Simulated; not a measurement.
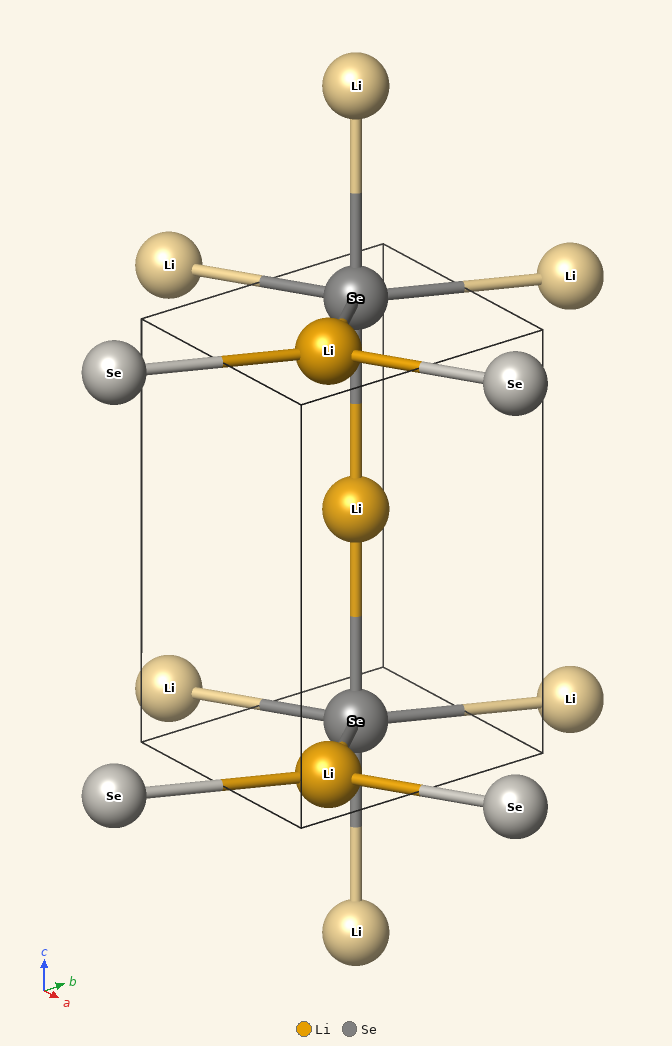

View slightly off an axis, drawn as a ball-and-stick model. The frame is the conventional unit cell; atoms at its boundary are shown with their periodic copies. Atoms outside the box are added where they are bonded to one inside, in fainter colours. Cell: a = 4.39 Å, b = 4.39 Å, c = 4.73 Å, α = 90.00°, β = 90.00°, γ = 120.00°.

The cell started as a structure type filled with these elements by a generator (whether the compound takes this form wasn't checked). Earlier steps of the study, as a rule a relaxation of our own, may have changed the cell and positions, so they can lie some per cent off the listed ones. A calculation with the program used it as input.

What is this?

Chemical formula Li₂Se. The structure has P-6m2 (No. 187) symmetry and a primitive hexagonal lattice. In the cell are 2 Li, 1 Se, which makes 1 formula unit. The neighbours of Se are five Li in a distorted trigonal bipyramidal arrangement at about 2.4 to 2.5 Å. Li takes two kinds of site: 1d with two Se in a linear arrangement at about 2.4 Å; 1e with three Se in a trigonal planar arrangement at about 2.5 Å. The bonds build a three-dimensional framework.

Level of theory and settings: DFT PBE, scalar-relativistic, plane waves, PAW, a cutoff energy of 420 eV, 6×6×6 k-mesh, Gaussian smearing of 0.02 eV, no spin polarisation.

What is the electronic character?

A semiconductor at this level, with a gap of 1.92 eV, indirect.

Give the Bader charge of each element.

Li +0.86 e; Se -1.73 e.

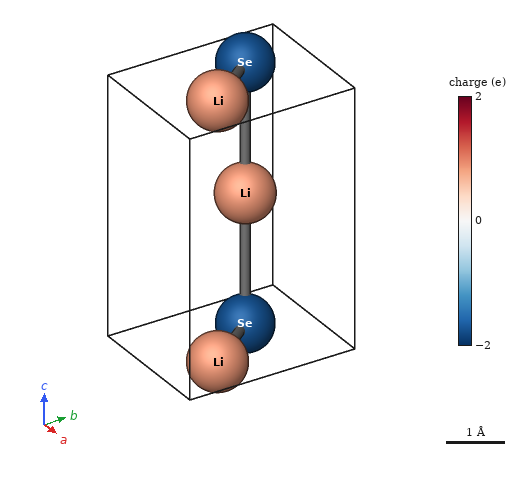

The atoms coloured by those charges. The run's cell of 3 atoms is drawn.

Is this an equilibrium geometry for the method given?

Yes. All forces vanish to within 0.01 eV/Å. The pressure is 0.0 GPa, close to zero.

Cost: the PBE single point behind this (3 atoms in its input) took 59 s on one thread of Arm Neoverse N1, with a peak memory of 0.35 GiB. The command was `dft run input.yaml --threads 1 --pin off --max-ram 2560MiB --backend cpu --events-out ev --progress --plain --runs-dir out`. The host was shared, so the time is rough. The program was a development build.
